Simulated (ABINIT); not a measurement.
# AgAu (P4/mmm) in ABINIT: reference runs

Aim: a first look at AgAu with PBE, on the cell as given and on a disturbed one.

All numbers are computed with ABINIT 10.8.3 (patched build); they aren't measurements. Logs are shortened: lines on timing, memory, paths and dates and some standing lists are left out, and cuts for length are marked. The log counts tension as positive stress, the text compression.

## 1. The structure

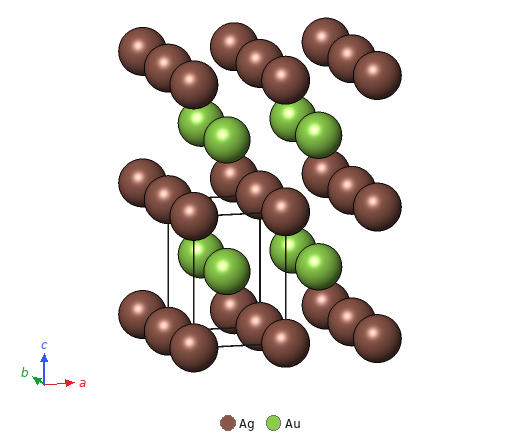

The structure, seen slightly off an axis (silver brown, gold green).

The cell was built by a generator and needn't be a form met in nature.

## 2. Single point, PBE

Input file run.abi:

```
pp_dirpath "./"
pseudos "Ag.GGA_PBE-JTH.xml, Au.GGA_PBE-JTH.xml"

acell 3*1.0
rprim
     5.7776114636     0.0000000000     0.0000000000
     0.0000000000     5.7776114636     0.0000000000
     0.0000000000     0.0000000000     8.1169273572
ntypat 2
znucl 47 79
natom 2
typat 1 2
xred
     0.0000000000     0.0000000000     0.0000000000
     0.5000000000     0.5000000000     0.5000000000

ecut 20.0
pawecutdg 40.0
pawxcdev 0

kptopt 1
ngkpt 9 9 6
nshiftk 1
shiftk 0.0 0.0 0.0

ixc 11

nband 15
occopt 3
tsmear 0.05 eV

nstep 100
tolvrs 1.0e-9

iomode 3
prtwf 0
prtden 0
prteig 0
prtebands 0
enunit 1
```

Potentials or basis: JTH PAW PBE v2.0.

Started as:

```bash
$ abinit run.abi > log 2>&1
```

run.abo:

```text
.Version 10.8.3 of ABINIT
 Symmetries : space group P4/m m m (#123); Bravais tP (primitive tetrag.)
================================================================================
 Values of the parameters that define the memory need of the present run
     intxc =       0    ionmov =       0      iscf =      17    lmnmax =      18
     lnmax =       6     mgfft =      36  mpssoang =       3    mqgrid =    3001
     natom =       2  nloc_mem =       2    nspden =       1   nspinor =       1
    nsppol =       1      nsym =      16    n1xccc =       1    ntypat =       2
    occopt =       3   xclevel =       2
       mpw =        1180          nfft =       20736          nkpt =          60
 PAW method is used; the additional fine FFT grid is defined by:
   mgfftf=        48    nfftf =     62208
================================================================================
================================================================================

--------------------------------------------------------------------------------
------------- Echo of variables that govern the present computation ------------
--------------------------------------------------------------------------------
 -outvars: echo values of preprocessed input variables --------
            acell      1.0000000000E+00  1.0000000000E+00  1.0000000000E+00 Bohr
              amu      1.07868200E+02  1.96966540E+02
             ecut      2.00000000E+01 Hartree
           enunit           1
                       outvar_i_n : Printing only first  50 k-points.
              ixc          11
                       outvar_i_n : Printing only first  50 k-points.
         kptrlatt        9    0    0      0    9    0      0    0    6
          kptrlen      4.87015641E+01
            natom           2
            nband          15
            ngfft          24      24      36
          ngfftdg          36      36      48
             nkpt          60
            nstep         100
             nsym          16
           ntypat           2
                       prtocc : prtvol=0, do not print more k-points.
           occopt           3
        pawecutdg      4.00000000E+01 Hartree
         pawxcdev           0
           prtden           0
        prtebands           0
           prteig           0
            prtwf           0
            rprim      5.7776114636E+00  0.0000000000E+00  0.0000000000E+00
                       0.0000000000E+00  5.7776114636E+00  0.0000000000E+00
                       0.0000000000E+00  0.0000000000E+00  8.1169273572E+00
          spgroup         123
           tolvrs      1.00000000E-09
           tsmear      1.83746611E-03 Hartree
            typat      1  2
           useylm           1
                       outvars : Printing only first  50 k-points.
           xangst      0.0000000000E+00  0.0000000000E+00  0.0000000000E+00
                       1.5286901590E+00  1.5286901590E+00  2.1476464885E+00
            xcart      0.0000000000E+00  0.0000000000E+00  0.0000000000E+00
                       2.8888057318E+00  2.8888057318E+00  4.0584636786E+00
[... 141 lines left out ...]
 rms dE/dt=  0.0000E+00; max dE/dt=  0.0000E+00; dE/dt below (all hartree)
    1       0.000000000000      0.000000000000      0.000000000000
    2       0.000000000000      0.000000000000      0.000000000000

 cartesian coordinates (angstrom) at end:
    1      0.00000000000000     0.00000000000000     0.00000000000000
    2      1.52869015895744     1.52869015895744     2.14764648853569

 cartesian forces (hartree/bohr) at end:
    1     -0.00000000000000    -0.00000000000000    -0.00000000000000
    2     -0.00000000000000    -0.00000000000000    -0.00000000000000
 frms,max,avg= 0.0000000E+00 0.0000000E+00   0.000E+00  0.000E+00  0.000E+00 h/b

 cartesian forces (eV/Angstrom) at end:
    1     -0.00000000000000    -0.00000000000000    -0.00000000000000
    2     -0.00000000000000    -0.00000000000000    -0.00000000000000
 frms,max,avg= 0.0000000E+00 0.0000000E+00   0.000E+00  0.000E+00  0.000E+00 e/A
 length scales=  1.000000000000  1.000000000000  1.000000000000 bohr
              =  0.529177210544  0.529177210544  0.529177210544 angstroms
 Fermi (or HOMO) energy (eV) =   3.97502   Average Vxc (eV)= -11.15427
 Eigenvalues (   eV  ) for nkpt=  60  k points:
 kpt#   1, nband= 15, wtk=  0.00206, kpt=  0.0000  0.0000  0.0000 (reduced coord)
  -3.53680   -1.53706   -1.41998   -0.12197   -0.12197   -0.07403    0.68229    0.86133
   1.73603    1.83830    1.83830    5.68733    9.29606   13.70826   13.70826
 prteigrs : prtvol=0 or 1, do not print more k-points.

--- !EnergyTerms
iteration_state     : {dtset: 1, }
comment             : Components of total free energy in Hartree
kinetic             :  1.90702412120411E+01
hartree             :  1.14326171620053E+01
xc                  : -1.51253619779782E+01
Ewald energy        : -6.80464163879816E+01
psp_core            :  6.14166170340888E+00
local_psp           : -3.36890603016686E+01
PAW spherical_terms :  7.84043034528950E+00
internal            : -7.23758882448836E+01
'-kT*entropy'       : -2.62983329043243E-04
total_energy        : -7.23761512282126E+01
total_energy_eV     : -1.96945540606843E+03
...

--- !EnergyTermsDC
iteration_state     : {dtset: 1, }
comment             : '"Double-counting" decomposition of free energy'
band_energy         :  2.33171451580853E-01
Ewald energy        : -6.80464163879816E+01
psp_core            :  6.14166170340888E+00
xc_dc               : -1.92927459404055E+01
PAW spherical_terms :  8.58848019053512E+00
internal            : -7.23758489828623E+01
'-kT*entropy'       : -2.62983329043243E-04
total_energy_dc     : -7.23761119661913E+01
total_energy_dc_eV  : -1.96945433769440E+03
...

--- !EnergyTermsWithPAWCore
iteration_state     : {dtset: 1, }
comment             : 'Components of total free energy, including PAW core contributions'
Total energy        : -2.43281227107150E+04
Total energy DC     : -2.43281226714530E+04
Total energy (eV)   : -6.62001943720888E+05
Total energy DC (eV): -6.62001942652513E+05
...

 Cartesian components of stress tensor (hartree/bohr^3)
  sigma(1 1)=  3.33921611E-04  sigma(3 2)=  0.00000000E+00
  sigma(2 2)=  3.33921611E-04  sigma(3 1)=  0.00000000E+00
  sigma(3 3)=  2.96744261E-04  sigma(2 1)=  0.00000000E+00

-Cartesian components of stress tensor (GPa)         [Pressure= -9.4597E+00 GPa]
- sigma(1 1)=  9.82431298E+00  sigma(3 2)=  0.00000000E+00
- sigma(2 2)=  9.82431298E+00  sigma(3 1)=  0.00000000E+00
- sigma(3 3)=  8.73051759E+00  sigma(2 1)=  0.00000000E+00

== END DATASET(S) ==============================================================
================================================================================

 -outvars: echo values of variables after computation  --------
            acell      1.0000000000E+00  1.0000000000E+00  1.0000000000E+00 Bohr
           etotal     -7.2376111966E+01
            fcart     -0.0000000000E+00 -0.0000000000E+00 -0.0000000000E+00
                      -0.0000000000E+00 -0.0000000000E+00 -0.0000000000E+00
            rprim      5.7776114636E+00  0.0000000000E+00  0.0000000000E+00
                       0.0000000000E+00  5.7776114636E+00  0.0000000000E+00
                       0.0000000000E+00  0.0000000000E+00  8.1169273572E+00
           strten      3.3392161095E-04  3.3392161095E-04  2.9674426130E-04
                       0.0000000000E+00  0.0000000000E+00  0.0000000000E+00
           xangst      0.0000000000E+00  0.0000000000E+00  0.0000000000E+00
                       1.5286901590E+00  1.5286901590E+00  2.1476464885E+00
             xred      0.0000000000E+00  0.0000000000E+00  0.0000000000E+00
                       5.0000000000E-01  5.0000000000E-01  5.0000000000E-01
 Calculation completed.
```

Wall time 60 s (1 thread of Arm Neoverse V1, shared host); peak memory 0.13 GiB.

What came out:

```
Free energy                                           : -1969.4543 eV
Pressure                                              : -9.5 GPa
Band gap on the k mesh                                : none (metal or under the smearing width)
Valence electrons inside the program's atomic spheres : Ag 9.67; Au 9.36
```

Stress tensor (GPa, compression positive):
```
-9.82  0.00  0.00
 0.00 -9.82  0.00
 0.00  0.00 -8.73
```

Spin-orbit coupling is left out, which matters for the levels of Au.

(Part 1 of 2 ends here.)
